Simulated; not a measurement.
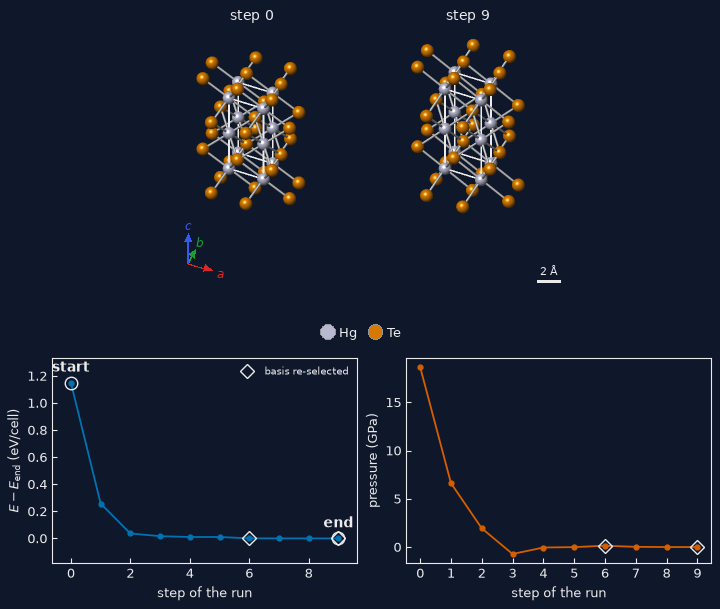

First and last geometry of a relaxation of crystalline HgTe (built on the NiAs type), with the history of the run. The picture is a ball-and-stick view of the cell of the calculation, seen from a free direction.

Computed with DFT, PBE, plane waves, PAW.

The input:
```yaml
crystal:
  lattice:
    - [4.0599117, 0.0, 0.0]
    - [-2.02995585, 3.5159866693, 0.0]
    - [0.0, 0.0, 6.617656071]
  atoms:
    - { symbol: Hg, position: [0.0, 0.0, 0.0] }
    - { symbol: Hg, position: [0.0, 0.0, 0.5] }
    - { symbol: Te, position: [0.3333333333, 0.6666666667, 0.25] }
    - { symbol: Te, position: [0.6666666667, 0.3333333333, 0.75] }
kpoints:
  mp_grid: { grid: [6, 6, 4] }
hamiltonian:
  xc: pbe
scf:
  occupations: { method: fermi_dirac, width: 0.02 }
relax:
  f_tol: 0.005
  cell: {}
```

Run as
```bash
dft run input.yaml --threads 2 --pin off --max-ram 2211MiB --backend cpu --events-out ev --progress --plain --runs-dir out
```

Read the history and describe the run.

It converged. The energy falls by 1.150 eV per cell of the calculation in 7 accepted moves (9 points after the start). All forces vanish by symmetry, so only the cell relaxes. Pressure: 18.65 GPa at the start and 0.00 GPa at the end. The SCF was repeated twice at an unchanged geometry on a basis and grid sized afresh for the cell, which shifted the energy by 9.7 meV per cell of the calculation at most. No atom moves by more than 0.005 Å relative to the cell. Cell: a = b 4.060 → 4.261 Å (+5.0 %), c 6.618 → 7.470 Å (+12.9 %). Volume +24.4 %. Some distances before and after: Hg1–Te3 2.869 → 3.089 Å. Among the angles between lasting bonds that change: Hg1–Te3–Hg2 70.4° → 74.4°, Te3–Hg1–Te4 89.9° → 92.8°, Te3–Hg1–Te3 90.1° → 87.2°. The space group stays P6_3/mmc (No. 194). The run took of the order of 90 core-seconds on a shared host.
